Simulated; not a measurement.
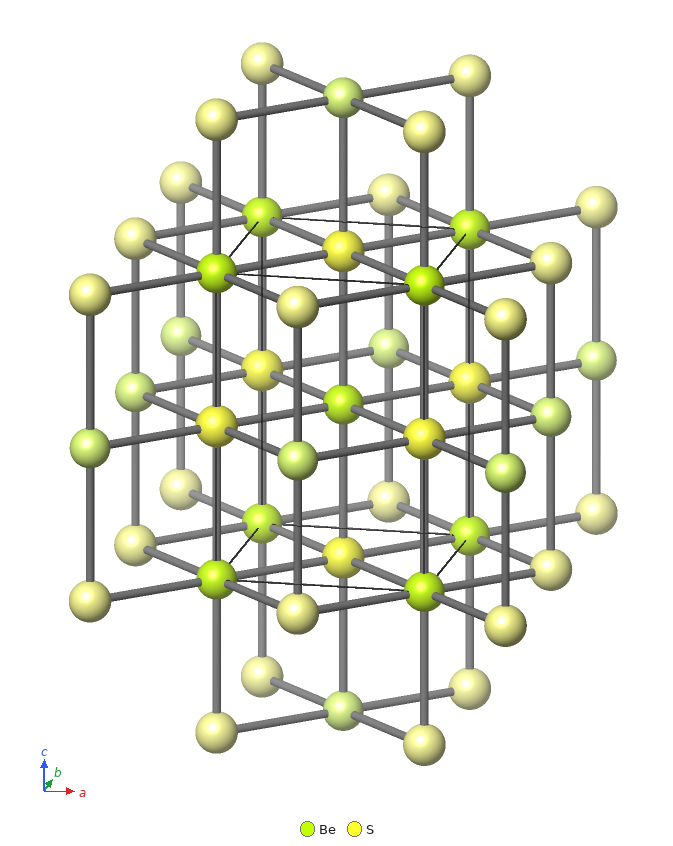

An orthographic ball-and-stick view of the structure, slightly off an axis. One conventional unit cell is framed, with atoms on its boundary repeated. Outside the box, the atoms bonded to those within are drawn, in fainter colours.

BeS, space group I4/mmm (No. 139), a = 3.277 Å, b = 3.277 Å, c = 4.904 Å, α = 90.00°, β = 90.00°, γ = 90.00°. The initial geometry was a structure type filled with these elements by a generator (whether the compound takes this form wasn't checked). The cell was then strained or its atoms displaced on purpose. It went into a calculation with the program.

This one geometry was computed with an electronic-structure code (DFT, plane waves, PAW) at three levels of theory: PBE, HSE06 and r2SCAN. It was relaxed with r2SCAN and then strained.

### Which level gives the highest pressure at this volume, and what does that say about its equilibrium volume?

Highest: PBE (-5.2 GPa) and r2SCAN (-5.1 GPa), which points to the largest equilibrium volume. Lowest, with the smallest volume: HSE06 (-6.7 GPa). Levels within 0.5 GPa of each other can't be told apart.

### How does the band gap change with the level of theory?

PBE: a gap of 0.68 eV, indirect; r2SCAN: a gap of 1.02 eV, indirect; HSE06: a gap of 1.42 eV, indirect.

### Collect the results in a table.

| level | cutoff (eV) | k-mesh of the run's cell | gap (eV) | pressure (GPa) |
| --- | --- | --- | --- | --- |
| PBE | 420 | 10×10×10 | 0.68 | -5.2 |
| HSE06 | 420 | 6×6×6 | 1.42 | -6.7 |
| r2SCAN | 500 | 10×10×10 | 1.02 | -5.1 |

Gaps are taken on the k-mesh, the band path or extra points of each run.

Wall-clock times with 2 atoms in the input: PBE single point, 0.6 s; r2SCAN single point, 1.3 s; HSE06 single point, 9.9 s. They ran on 4 threads of Arm Neoverse V1. Launch command: `dft run input.yaml --threads 4 --pin off --max-ram 3686MiB --backend cpu --events-out ev --progress --plain --runs-dir out`. This isn't a like-for-like benchmark. The hosts were shared, so the times are rough. The program was a development build.
